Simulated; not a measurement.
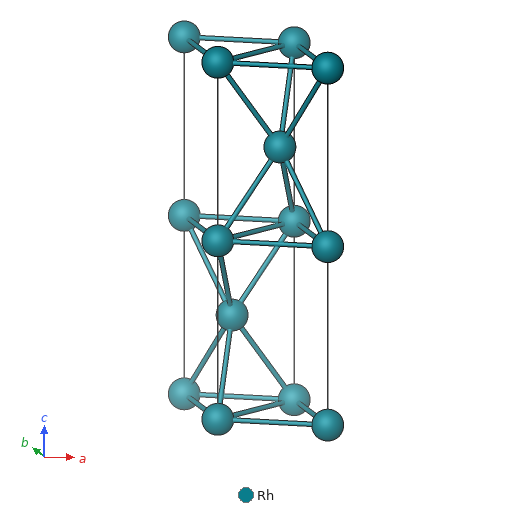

System: Rh, space group P6_3/mmc (No. 194). The picture shows the conventional cell.

Structure:
```
Rh
1.0
     2.65788    0.00000    0.00000
    -1.32894    2.30179    0.00000
     0.00000    0.00000    8.67104
Rh
4
Direct
  0.00000 0.00000 0.00000
  0.00000 0.00000 0.50000
  0.33333 0.66667 0.25000
  0.66667 0.33333 0.75000
```

Calculation: plane-wave DFT, scalar-relativistic PAW made under PBE with cores redone for the functional, no dispersion; the given relaxed cell is scaled uniformly, energy at zero smearing counts from the unscaled cell, pressure at the given Fermi-Dirac smearing is positive in compression. Level: LDA, no spin polarisation.

```json
{"setting": "wave cutoff", "value": "420 eV"}
{"setting": "smearing width", "value": "0.1 eV"}
{"setting": "k mesh", "value": "15×15×4"}
```

V(given) is 13.26 Å³/atom.

What does the calculation give for the energy change per atom and pressure against V/V(given)? The V/V(given) takes the values 0.88, 0.92, 0.96, 1.00, 1.04, 1.08, 1.12.

A third-order Birch–Murnaghan fit gives V0 = 13.24 Å³/atom, B0 = 316 GPa and B′ = 5.1. The energy change per atom is 237 meV at V/V(given) 0.88 and 154 meV at 1.12; the lowest computed point is at V/V(given) 1.00 (0 meV), in a single well. The pressure falls from 55.30 GPa at V/V(given) 0.88 to −26.60 GPa at 1.12, and changes sign near 1.00.

```tsv
V/V(given)	energy change per atom (meV)	pressure (GPa)
0.88	237	55.30
0.92	95	32.27
0.96	21	14.17
1.00	0	-0.04
1.04	21	-11.17
1.08	75	-19.86
1.12	154	-26.60
```

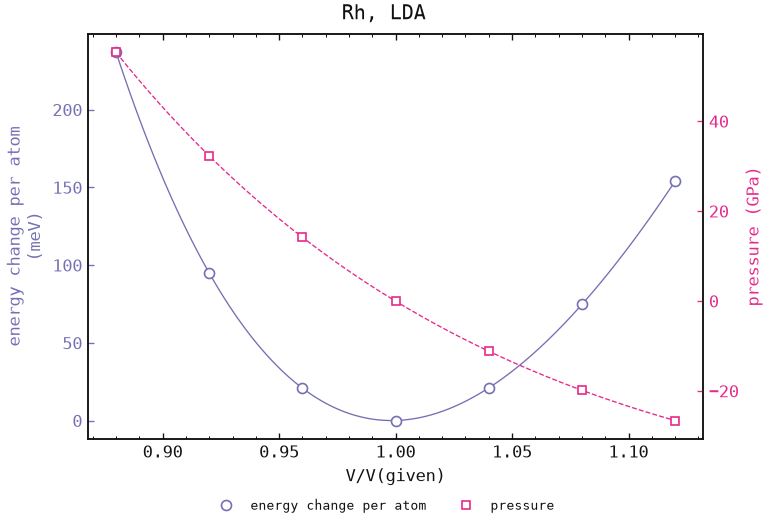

Timing: 7 timed runs behind this (inputs of 4 atoms) needed 2.7 to 4.1 s of wall time each (median 3.3 s), on 2 threads of Arm Neoverse V2. Launch command: `dft run input.yaml --threads 2 --pin off --max-ram 5120MiB --backend cpu --events-out ev --progress --plain --runs-dir out`. The hosts were shared, and the program was a development build.
